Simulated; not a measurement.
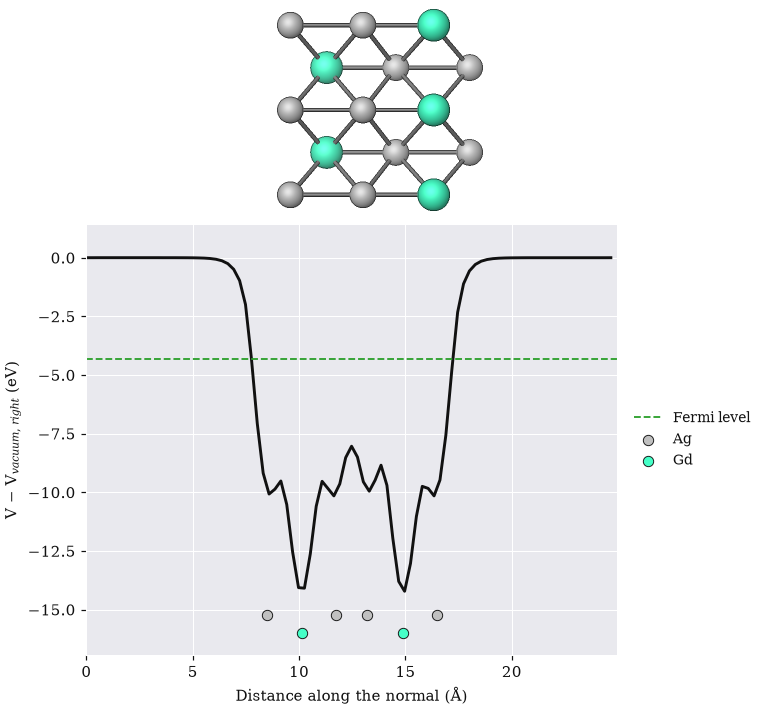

Plane-averaged electrostatic potential energy of an electron across the slab; circles at the bottom mark the heights of the atoms (positions after relaxation). The structure is drawn too.

System: a (001) slab cut from GdAg2 (I4/mmm), ended by Ag planes, 6 atoms in the cell.

Method: DFT PBE, scalar-relativistic, plane waves, PAW, spin-polarised, 8×8×1 k mesh, 420 eV cutoff, Gaussian smearing of 0.1 eV.

### What is the work function?

The work function is 4.30 eV, the same on both faces. The two vacuum levels agree, so the slab has no net dipole along its normal.

### How thick are slab and vacuum?

The outermost atoms are 8.0 Å apart, which leaves 16.9 Å of vacuum in a cell 24.9 Å high.

The run may have settled in a state above the lowest, so this need not be the ground state. Spin-orbit coupling is left out, which matters for Gd.

The PBE relaxation behind this (6 atoms in its input) took 3.8 min on 4 threads of Intel Xeon at 2.5 GHz (Skylake/Cascade Lake), with a peak memory of 1.3 GiB. The host was shared with other jobs. The program was a development build.
